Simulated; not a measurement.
**InGa3N4: density, localisation and related maps**

Input file:

```
crystal:
  lattice:
    - [-2.3393888, 2.3393888, 4.6533766]
    - [2.3393888, -2.3393888, 4.6533766]
    - [2.3393888, 2.3393888, -4.6533766]
  atoms:
    - { symbol: In, position: [0.5, 0.5, 0.0] }
    - { symbol: Ga, position: [0.75, 0.25, 0.5] }
    - { symbol: Ga, position: [0.25, 0.75, 0.5] }
    - { symbol: Ga, position: [0.0, 0.0, 0.0] }
    - { symbol: "N", position: [0.899735, 0.364815, 0.0] }
    - { symbol: "N", position: [0.635185, 0.635185, 0.53492] }
    - { symbol: "N", position: [0.364815, 0.899735, 0.0] }
    - { symbol: "N", position: [0.100265, 0.100265, 0.46508] }
basis:
  ecutwfc: 420
kpoints:
  mp_grid: { grid: [8, 8, 8] }
hamiltonian:
  xc: pbe
scf:
  occupations: { method: gaussian, width: 0.02 }
output:
  forces: true
  stress: true
  eigenvalues: true
  write_density: true
  write_potential: true
  elf: true
  volumetric_format: npy
relax:
  adjacent_minimum: "off"
  f_tol: 0.01
  max_steps: 80
  cell: { stress_tol: 0.05 }
```

Run with:

```sh
dft run input.yaml --threads 4 --pin off --max-ram 8192MiB --backend cpu --events-out ev --progress --plain --runs-dir out
```

Below, planes, directions and counts refer to the conventional cell (a = 4.68 Å, b = 4.68 Å, c = 9.31 Å, α = 90.00°, β = 90.00°, γ = 90.00°).

Space group I-42m; a structure generated by program, which may or may not match a known phase.

Computed with an electronic-structure code, DFT PBE, scalar-relativistic, plane waves, PAW.

Core electrons are frozen (PAW), and the valence fields are smoothed inside the atomic spheres.

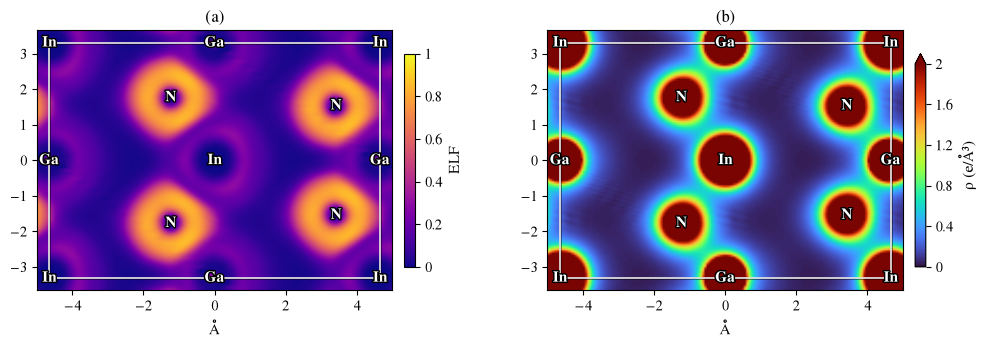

Figure 1. (a) electron localisation function; (b) valence charge density (pseudo) on the (11̄0) plane of the conventional cell.

Q: Describe what can be read from this map.

A: The section cuts through In, Ga and N sites.
Ga–N (1.97 Å): ρ is about 0.71 e/Å³ halfway; the ELF peaks at about 0.85 in the valence shell of N, 0.7 Å from its nucleus, and is about 0.45 at the midpoint.
In–N (2.16 Å): ρ at the midpoint is about 0.59 e/Å³; the ELF peaks at about 0.85 in the valence shell of N, 0.7 Å from its nucleus, and is about 0.25 at the midpoint; no localised pair shows between them.
Between the atoms the lowest density in this plane is 0.03 e/Å³.

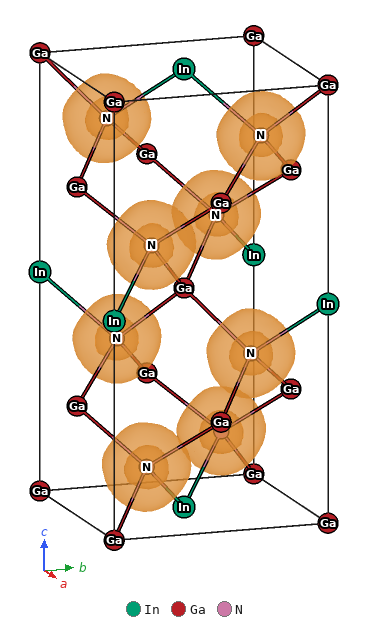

Figure 2. Isosurface of the ELF at 0.7 (orange), seen slightly off an axis. Core shells and regions of very low density are left out. Sticks mark near contacts.

Q: What do the ELF domains correspond to?

A: The ELF exceeds this value in eight regions wrapped around N (the valence shell of each), counted in one cell of 16 atoms. Any copies at cell faces, edges or corners count once.

Q: Does the calculation make it a metal, or give it a gap?

A: It is gapped, with a Kohn–Sham gap of 0.85 eV at the computed k-points, an upper bound to the gap of this method.

Time and hardware: the PBE cell relaxation behind this (8 atoms in its input) took 16 s of wall time on 4 threads of Arm Neoverse V2, with a peak memory of 0.55 GiB. The host was shared, so the time is rough. The program was a development build.
